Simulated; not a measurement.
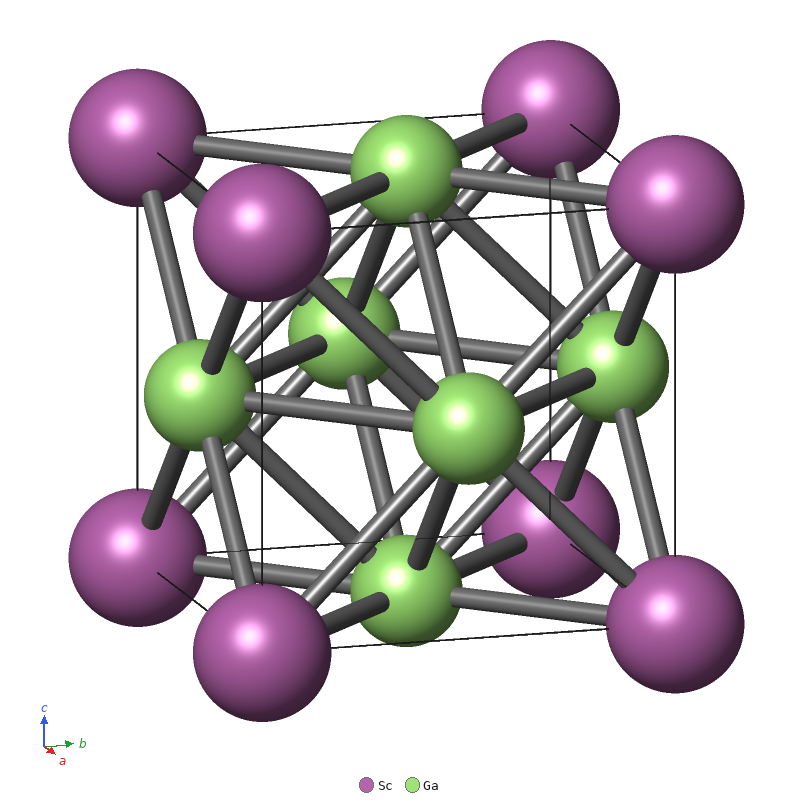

We look at a ball-and-stick model of the crystal slightly off an axis. Lines trace the edges of the conventional unit cell.

ScGa₃, Cu₃Au (L1₂) type, space group Pm-3m (No. 221), a = 4.124 Å, b = 4.124 Å, c = 4.124 Å, α = 90.00°, β = 90.00°, γ = 90.00°. The model was built from a structure type known for this compound. Earlier steps of the study may have refined or changed the cell and positions. The program was used for an electronic-structure calculation on it.

This one geometry was computed with an electronic-structure code (DFT, plane waves, PAW) at five levels of theory: PBE with spin-orbit coupling, PBE, PBEsol, LDA and r2SCAN.

**Which level gives the highest pressure at this volume, and what does that say about its equilibrium volume?**

Highest: PBE with spin-orbit coupling (0.0 GPa) and PBE (0.0 GPa), which points to the largest equilibrium volume. Lowest, with the smallest volume: LDA (-6.8 GPa). Levels within 0.5 GPa of each other can't be told apart.

**How does the band gap change with the level of theory?**

All levels give a metal.

**Collect the results in a table.**

| level | cutoff (eV) | k-mesh of the run's cell | gap (eV) | pressure (GPa) |
| --- | --- | --- | --- | --- |
| PBE with spin-orbit coupling | 420 | 8×8×8 | metal | 0.0 |
| PBE | 420 | 8×8×8 | metal | 0.0 |
| PBEsol | 420 | 8×8×8 | metal | -3.9 |
| LDA | 420 | 8×8×8 | metal | -6.8 |
| r2SCAN | 500 | 8×8×8 | metal | -2.5 |

Gaps are taken on the k-mesh or band path of each run.

Wall times with 4 atoms in the input: LDA single point, 2.7 s; PBEsol single point, 2.8 s; r2SCAN single point, 6.8 s; PBE single point, 18 s; PBE single point with spin-orbit coupling, 24 s. They ran on 2 threads of Arm Neoverse V1. Launch command: `dft run input.yaml --threads 2 --pin off --max-ram 2662MiB --backend cpu --events-out ev --progress --plain --runs-dir out`. Each time covers all that its run computed. The hosts were shared, so the times are rough. The program was a development build.
